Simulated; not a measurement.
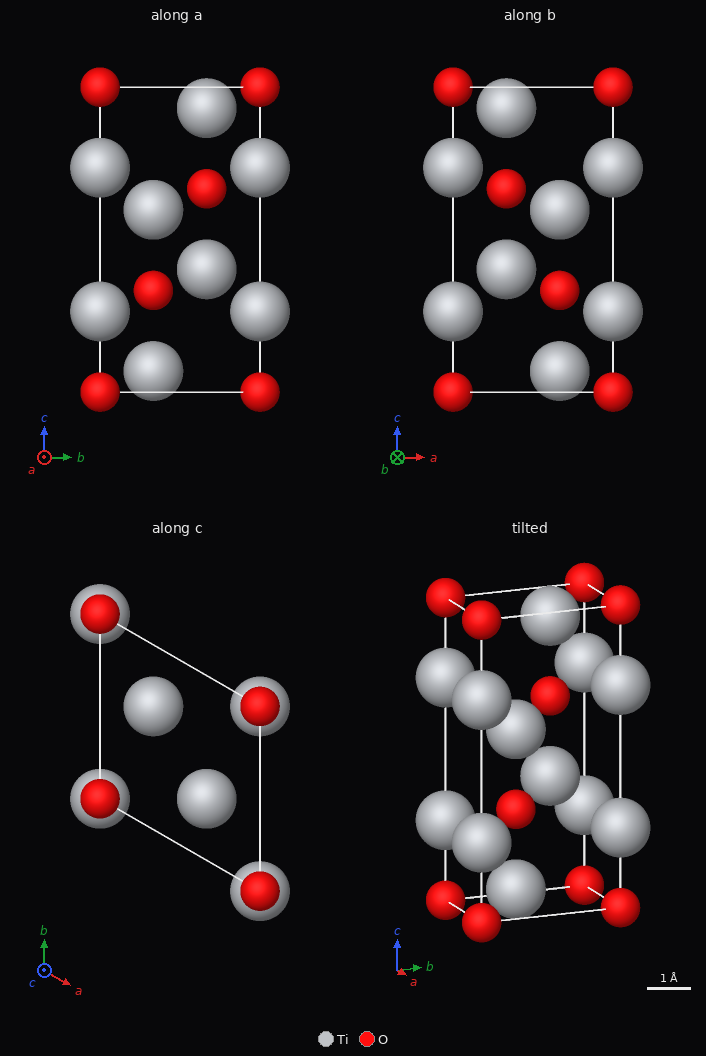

This spheres-only model is shown along the a axis, along the b axis, along the c axis and slightly off an axis. The wireframe shows the conventional unit cell.

Lattice parameters: a = 4.3532 Å, b = 4.3532 Å, c = 7.1866 Å, α = 90.000°, β = 90.000°, γ = 120.000°.

Write down what is shown as a CIF with its space group and independent sites, with free fractional coordinates to two decimals.

Answer.
```cif
data_structure
_symmetry_space_group_name_H-M 'R -3 m :H'
_symmetry_Int_Tables_number 166
_cell_length_a 4.3532
_cell_length_b 4.3532
_cell_length_c 7.1866
_cell_angle_alpha 90.000
_cell_angle_beta 90.000
_cell_angle_gamma 120.000
_cell_volume 117.95
loop_
_atom_site_label
_atom_site_type_symbol
_atom_site_symmetry_multiplicity
_atom_site_Wyckoff_symbol
_atom_site_fract_x
_atom_site_fract_y
_atom_site_fract_z
_atom_site_occupancy
Ti1 Ti 6 c 0.3333 0.6667 0.40 1
O1 O 3 a 0.00 0.00 0.00 1
```

The structure was taken from a random cell made by a generator, so it need not be a real form of the compound. Earlier steps of the study may have refined or changed the cell and positions. An electronic-structure calculation with the program was run on it.

Run time: the PBE single point behind this (3 atoms in its input) needed 58 s of wall time on one thread of AMD EPYC 7R43 (Zen 3), with a peak memory of 0.5 GiB. Command: `dft run input.yaml --threads 1 --pin off --max-ram 2560MiB --backend cpu --events-out ev --progress --plain --runs-dir out`. The host was shared, so the time is rough. The program was a development build.
